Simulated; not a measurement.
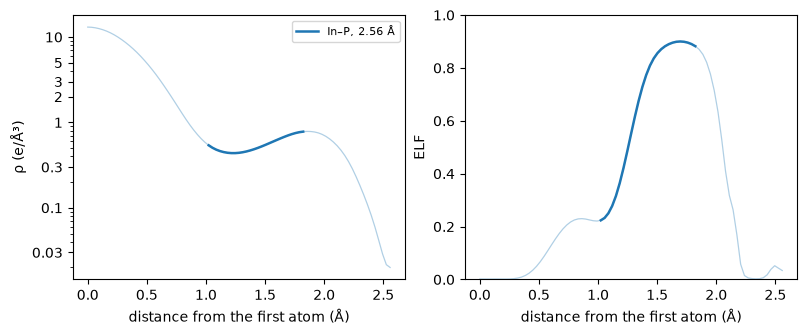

Figure. InP. Valence electron density and ELF along straight lines between neighbouring atoms. Thin, pale parts lie inside the atomic spheres.

Space group F-43m; started from the zincblende prototype, which need not be the ambient phase.

Level of theory: DFT, PBE, plane waves, PAW.

Core electrons are frozen (PAW), and the valence fields are smoothed inside the atomic spheres.

```
In P
1.0
     5.90758    0.00000    0.00000
     0.00000    0.00000   -5.90758
     0.00000    5.90758    0.00000
In P
4 4
Direct
  0.50000 0.50000 0.00000
  0.00000 0.50000 0.50000
  0.00000 0.00000 0.00000
  0.50000 0.00000 0.50000
  0.25000 0.75000 0.25000
  0.75000 0.75000 0.75000
  0.75000 0.25000 0.25000
  0.25000 0.25000 0.75000
```

What can be read from the curves?

In–P (2.56 Å): ρ is about 0.44 e/Å³ halfway; the ELF peaks at about 0.90 in the valence shell of P, 0.9 Å from its nucleus, and is about 0.55 at the midpoint.

Time and hardware: the PBE single point behind this (2 atoms in its input) took 1.2 s of wall time on 2 threads of AMD EPYC 7R13 (Zen 3), with a peak memory of 0.44 GiB. The host was shared, and the program was a development build.
